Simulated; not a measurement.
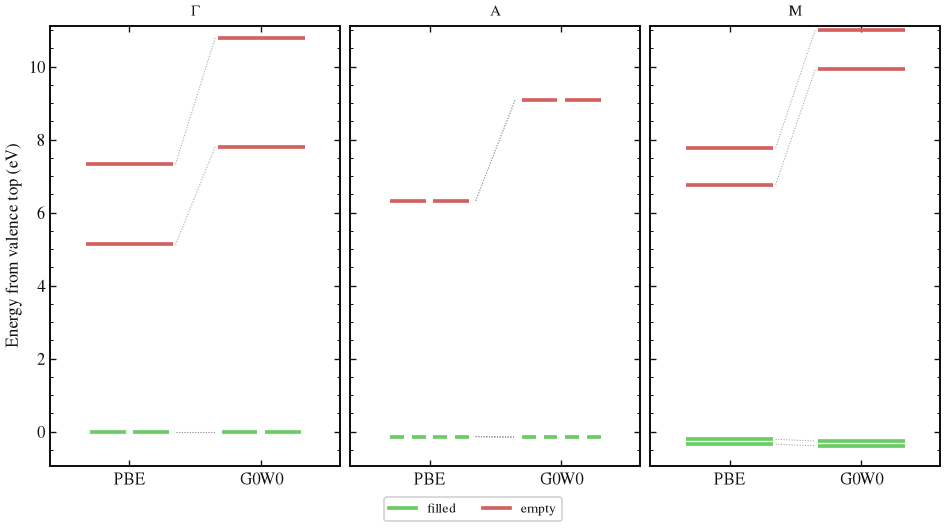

Levels at Γ, A and M in PBE and in G0W0, each set counted from its own valence top. Degenerate partners of corrected states are drawn at the same energy.

System: NiAs-type KCl, space group P6_3/mmc (No. 194), 4 atoms in the cell, relaxed with r2SCAN; a = 4.340 Å, c = 7.636 Å (hexagonal axes). Starting point: PBE, built-in PAW set, no spin polarisation, no spin-orbit coupling, 6×6×2 k mesh, 420 eV cutoff, fixed occupations. Many-body step: G0W0 with empty bands 371, screening cutoff 120 eV and frequency treatment contour deformation.

By how much does the gap open?

Answer. Over the k points that were corrected, the smallest gap goes from 5.13 eV in PBE (direct at Γ) to 7.80 eV in G0W0 (direct at Γ), a change of +2.67 eV (+52 %).

Is the correction a rigid shift of the empty levels?

Answer. Counted from the valence top, the lowest empty level moves by +2.67 eV at Γ, +2.77 eV at A and +3.15 eV at M; over the 14 points that were corrected the shifts run from +2.67 to +3.21 eV: a spread of 0.54 eV on a mean of 2.97 eV, so one scissor shift doesn't describe this level. Only two empty levels a point were corrected, so a higher one could drop under them.

What are the quasiparticle weights at the band edges?

Answer. The quasiparticle weight (renormalisation factor) lies between 0.80 and 0.87 for the top filled and first empty levels.

| k point | PBE direct gap (eV) | G0W0 direct gap (eV) |
| --- | --- | --- |
| Γ | 5.13 | 7.80 |
| A | 6.46 | 9.25 |
| M | 6.98 | 10.18 |

The k mesh is thin for GW. The usual form of KCl is rocksalt. Bands, cutoffs and mesh are finite, so these values aren't at the basis limit.

Cost: the run behind this (4 atoms in its input) took 13 min of wall time on 2 threads of Intel Xeon at 2.5 GHz (Skylake/Cascade Lake), with a peak memory of 0.92 GiB. The command was `dft run input.yaml --threads 2 --pin off --max-ram 2211MiB --backend cpu --events-out ev --progress --plain --runs-dir out`. The host was shared, and the program was a development build.
